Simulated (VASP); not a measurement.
Run report: LiCl, single-point calculation

System: LiCl (Fm-3m, 2 atoms in the cell).
Method: DFT, plane waves, PAW, settings varied from a PBEsol run (VASP 6.6.1).

The structure was built on a prototype by a generator. The geometry comes from this level: r2SCAN.

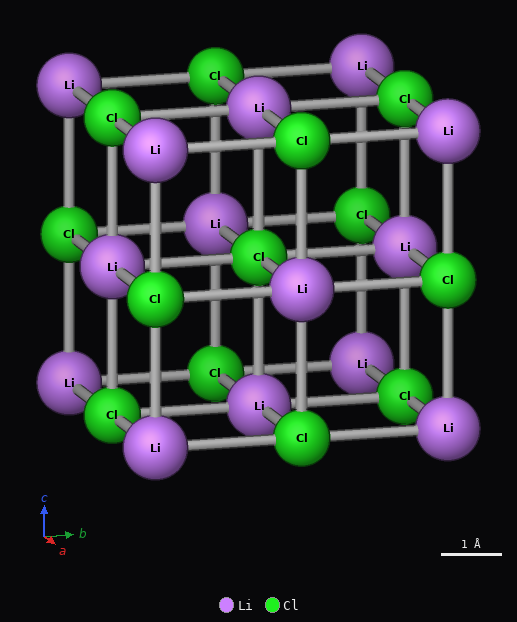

**Figure 1.** The structure as given in the input (ball-and-stick view of the cell 4 times as large as that of the calculation, set on its symmetry axes, seen slightly off an axis). Near neighbours in the crystal (not all of them lie inside the picture): Li has 6 Cl at 2.56 Å; Cl has 6 Li at 2.56 Å.

**INCAR**
```
ENCUT = 520.000000
SIGMA = 0.010000
EDIFF = 1.00e-07
GGA = PS
PREC = Accurate
IBRION = -1
ISIF = 2
ISMEAR = 0
NBANDS = 12
NELM = 120
NSW = 0
LASPH = .TRUE.
LCHARG = .FALSE.
LWAVE = .FALSE.
LREAL = .FALSE.
ISYM = 0
IVDW = 12
```

**KPOINTS**
```
KPOINTS created by Atomic Simulation Environment
0
Gamma
4 4 4
0 0 0
```

**POSCAR**
```
Li Cl
 1.0000000000000000
    -0.0000000000000000    2.5560369973268311    2.5560369973268311
     2.5560369973268311   -0.0000000000000000    2.5560369973268311
     2.5560369973268311    2.5560369973268311   -0.0000000000000000
 Li  Cl
   1   1
Cartesian
  0.0000000000000000 -0.0000000000000000 -0.0000000000000000
  2.5560369973268307  2.5560369973268307  2.5560369973268307
```

Command:
```bash
mpirun -np 1 vasp_std
```

**OSZICAR**
```
N       E                     dE             d eps       ncg     rms          rms(c)
DAV:   1     0.410204935516E+02    0.41020E+02   -0.40395E+03   864   0.758E+02
DAV:   2    -0.520333312946E+01   -0.46224E+02   -0.43738E+02  1092   0.144E+02
DAV:   3    -0.761696014053E+01   -0.24136E+01   -0.24052E+01  1128   0.339E+01
DAV:   4    -0.768384010042E+01   -0.66880E-01   -0.66863E-01  1244   0.580E+00
DAV:   5    -0.768445256220E+01   -0.61246E-03   -0.61245E-03  1116   0.525E-01    0.228E+00
DAV:   6    -0.762819427442E+01    0.56258E-01   -0.11106E-01  1060   0.154E+00    0.155E+00
DAV:   7    -0.762705740677E+01    0.11369E-02   -0.34918E-02  1316   0.990E-01    0.755E-01
DAV:   8    -0.762899408883E+01   -0.19367E-02   -0.36240E-03   992   0.425E-01    0.107E-01
DAV:   9    -0.762898646647E+01    0.76224E-05   -0.15496E-04  1088   0.871E-02    0.381E-02
DAV:  10    -0.762901811377E+01   -0.31647E-04   -0.49904E-05  1056   0.486E-02    0.303E-02
DAV:  11    -0.762901653518E+01    0.15786E-05   -0.72926E-06  1108   0.169E-02    0.204E-03
DAV:  12    -0.762901653270E+01    0.24817E-08   -0.17988E-07  1040   0.348E-03
   1 F= -.79950801E+01 E0= -.79950801E+01  d E =0.000000E+00
```

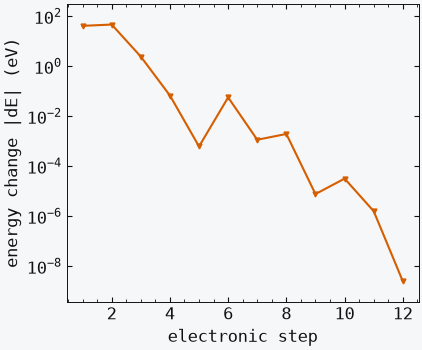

**Figure 2.** Convergence of the self-consistent field: energy change |dE| against the electronic step. It takes 12 electronic steps. The density is held fixed in the first few steps, and dE rises again when its update begins.

**Parts of OUTCAR**
```
k-points           NKPTS =     36   k-points in BZ     NKDIM =     36   number of bands    NBANDS=     12

   NELECT =      10.0000    total number of electrons

   dimension x,y,z NGX =    28 NGY =   28 NGZ =   28
   dimension x,y,z NGXF=    56 NGYF=   56 NGZF=   56

  energy-cutoff  :      520.00
  volume of cell :       33.40
      direct lattice vectors                 reciprocal lattice vectors
     0.000000000  2.556036997  2.556036997    -0.195615322  0.195615322  0.195615322
     2.556036997  0.000000000  2.556036997     0.195615322 -0.195615322  0.195615322
     2.556036997  2.556036997  0.000000000     0.195615322  0.195615322 -0.195615322

 k-points in reciprocal lattice and weights: KPOINTS created by Atomic Simulation Env
   0.00000000  0.00000000  0.00000000       0.016
   0.25000000  0.00000000  0.00000000       0.031
   0.00000000  0.25000000  0.00000000       0.031
   0.00000000  0.00000000  0.25000000       0.031
   0.25000000  0.25000000  0.25000000       0.031
   0.50000000  0.00000000  0.00000000       0.016
   0.00000000  0.50000000  0.00000000       0.016
   0.00000000  0.00000000  0.50000000       0.016
   0.50000000  0.50000000  0.50000000       0.016
   0.25000000  0.25000000  0.00000000       0.031
   0.00000000  0.25000000  0.25000000       0.031
   0.25000000  0.00000000  0.25000000       0.031
   0.50000000  0.25000000  0.00000000       0.031
   0.00000000  0.50000000  0.25000000       0.031
   0.25000000  0.00000000  0.50000000       0.031
   0.25000000  0.25000000 -0.25000000       0.031
   0.50000000  0.25000000  0.50000000       0.031
   0.25000000  0.50000000  0.00000000       0.031
   0.25000000 -0.25000000 -0.25000000       0.031
   0.50000000  0.50000000  0.25000000       0.031
   0.00000000  0.25000000  0.50000000       0.031
  -0.25000000  0.25000000 -0.25000000       0.031
   0.25000000  0.50000000  0.50000000       0.031
   0.50000000  0.00000000  0.25000000       0.031
  -0.25000000  0.25000000  0.00000000       0.031
   0.00000000 -0.25000000  0.25000000       0.031
   0.25000000  0.00000000 -0.25000000       0.031
   0.25000000  0.25000000  0.50000000       0.031
  -0.25000000  0.50000000 -0.25000000       0.031
   0.50000000 -0.25000000 -0.25000000       0.031
   0.50000000  0.50000000  0.00000000       0.016
   0.00000000  0.50000000  0.50000000       0.016
   0.50000000  0.00000000  0.50000000       0.016
  -0.25000000  0.50000000  0.25000000       0.031
   0.25000000 -0.25000000  0.50000000       0.031
   0.50000000  0.25000000 -0.25000000       0.031

 E-fermi :   0.8232

 k-point     1 :       0.0000    0.0000    0.0000
  band No.  band energies     occupation
      1     -42.1905      2.00000
      2     -12.8093      2.00000
      3       0.6193      2.00000
      4       0.6193      2.00000
      5       0.6193      2.00000
      6       6.8112      0.00000
      7      12.4355      0.00000
      8      12.4355      0.00000
      9      12.4355      0.00000
     10      15.0879      0.00000
     11      15.0880      0.00000
     12      15.0888      0.00000

 k-point     2 :       0.2500    0.0000    0.0000
  band No.  band energies     occupation
      1     -42.1890      2.00000
      2     -12.5299      2.00000
      3      -1.0226      2.00000
      4       0.4785      2.00000
      5       0.4785      2.00000
      6       7.6872      0.00000
      7      11.2166      0.00000
      8      11.2166      0.00000
      9      11.4863      0.00000
     10      14.4983      0.00000
     11      14.4983      0.00000
     12      16.0908      0.00000

 k-point     3 :       0.0000    0.2500    0.0000
  band No.  band energies     occupation
      1     -42.1890      2.00000
      2     -12.5299      2.00000
      3      -1.0226      2.00000
      4       0.4785      2.00000
      5       0.4785      2.00000
      6       7.6872      0.00000
      7      11.2166      0.00000
      8      11.2166      0.00000
      9      11.4863      0.00000
     10      14.4983      0.00000
     11      14.4983      0.00000
     12      16.0908      0.00000

 k-point     4 :       0.0000    0.0000    0.2500
  band No.  band energies     occupation
      1     -42.1890      2.00000
      2     -12.5299      2.00000
      3      -1.0226      2.00000
      4       0.4785      2.00000
      5       0.4785      2.00000
      6       7.6872      0.00000
      7      11.2166      0.00000
      8      11.2166      0.00000
      9      11.4863      0.00000
     10      14.4983      0.00000
     11      14.4983      0.00000
     12      16.0908      0.00000

 k-point     5 :       0.2500    0.2500    0.2500
  band No.  band energies     occupation
      1     -42.1890      2.00000
      2     -12.5299      2.00000
      3      -1.0226      2.00000
      4       0.4785      2.00000
      5       0.4785      2.00000
      6       7.6872      0.00000
      7      11.2166      0.00000
      8      11.2166      0.00000
      9      11.4863      0.00000
     10      14.4983      0.00000
     11      14.4983      0.00000
     12      16.0908      0.00000

 [... the levels of 30 k-points are left out ...]

 k-point    36 :       0.5000    0.2500   -0.2500
  band No.  band energies     occupation
      1     -42.1864      2.00000
      2     -11.9652      2.00000
      3      -1.5901      2.00000
      4      -1.5901      2.00000
      5      -0.4815      2.00000
      6      10.1227      0.00000
      7      10.6641      0.00000
      8      10.9243      0.00000
      9      10.9243      0.00000
     10      16.5185      0.00000
     11      16.5185      0.00000
     12      19.3529      0.00000

  Total      -0.55647    -0.55647    -0.55647     0.00004     0.00004     0.00004
  in kB     -26.69440   -26.69448   -26.69425     0.00174     0.00170     0.00171
  external pressure =      -26.69 kB  Pullay stress =        0.00 kB

 POSITION                                       TOTAL-FORCE (eV/Angst)
 -----------------------------------------------------------------------------------
      0.00000      0.00000      0.00000         0.000001     -0.000002      0.000000
      2.55604      2.55604      2.55604        -0.000001      0.000002     -0.000000
 -----------------------------------------------------------------------------------
    total drift:                                0.000002     -0.000003      0.000001

  FREE ENERGIE OF THE ION-ELECTRON SYSTEM (eV)
  ---------------------------------------------------
  free  energy   TOTEN  =        -7.9950800676 eV

  energy  without entropy=       -7.9950800676  energy(sigma->0) =       -7.99508007
```

**Summary**

```tsv
quantity	value
outcome	converged
space group (tolerance 0.01 Å)	Fm-3m (225)
electrons treated	10
free energy	−7.9951 eV
Fermi energy	0.823 eV
band gap	6.19 eV
pressure	−2.67 GPa
largest force (length of the vector)	under 0.001 eV/Å
hardware	1 CPU thread, shared host
wall time	6.5 s
peak memory	0.15 GiB
```

**Notes**

Settings noted for this run: ISYM = 0; IVDW = 12. These settings are looser than, or depart from, a standard set-up, so the numbers are not reference values for this system.

Hardware used: one MPI rank of Intel Xeon 6975P-C. The machine was shared with other jobs.
